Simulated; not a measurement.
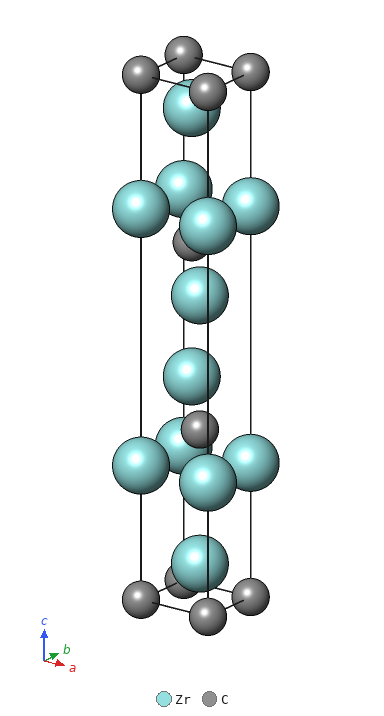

Spheres-only drawing of the structure, looking slightly off an axis. One conventional unit cell is framed, with atoms on its boundary repeated. Cell: a = 3.34 Å, b = 3.34 Å, c = 16.15 Å, α = 90.00°, β = 90.00°, γ = 120.00°.

The cell started as a structure type filled with these elements by a generator (whether the compound takes this form wasn't checked). Earlier steps of the study may have refined or changed the cell and positions. The program was used for an electronic-structure calculation on it.

Caption:

Answer. The structure is one of Zr$_{2}$C. The lattice is rhombohedral (trigonal R) and the space group R-3m (No. 166). It has 9 atoms to the cell (6 Zr, 3 C).

All computed values are from DFT PBEsol, scalar-relativistic, plane waves, PAW. Settings: plane waves up to 420 eV, k-points about 0.12 Å⁻¹ apart, Gaussian smearing of 0.1 eV, no spin polarisation.

What does the calculation say: metal or gapped?

Answer. No gap: in this calculation bands cross the Fermi level.

How are the electrons shared out in a Bader analysis?

Answer. Zr +1.06 e; C -2.13 e.

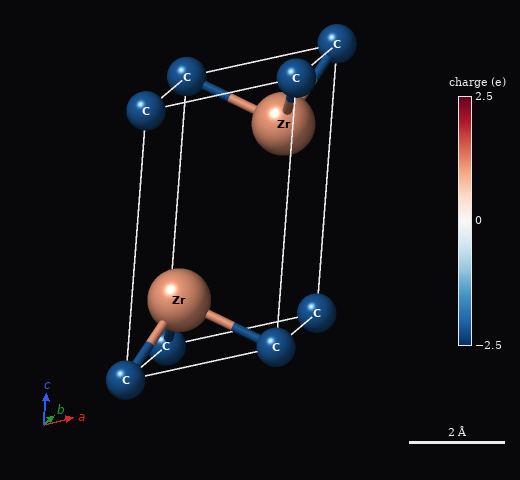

The atoms coloured by those charges. The run's cell of 3 atoms is drawn in a reduced setting, so axes and origin can differ from the first picture.

Does this geometry sit at a stationary point of the energy?

Answer. No. The largest force is 0.20 eV/Å, on Zr. The pressure is -4.3 GPa, so the cell would contract.

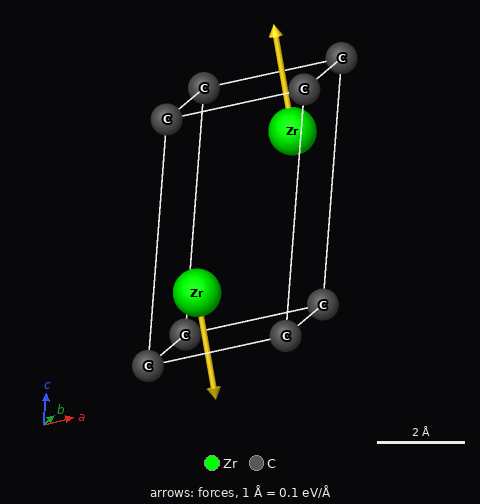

The forces as arrows. The run's cell of 3 atoms is drawn in a reduced setting, so axes and origin can differ from the first picture.

Timing: the PBEsol single point behind this (3 atoms in its input) took 55 s of wall time on one thread of Intel Xeon 6975P-C (Granite Rapids), with a peak memory of 1.1 GiB. Launch command: `dft run input.yaml --threads 1 --pin off --max-ram 2048MiB --backend cpu --events-out ev --progress --plain --runs-dir out`. The host was shared with other jobs. The program was a development build.
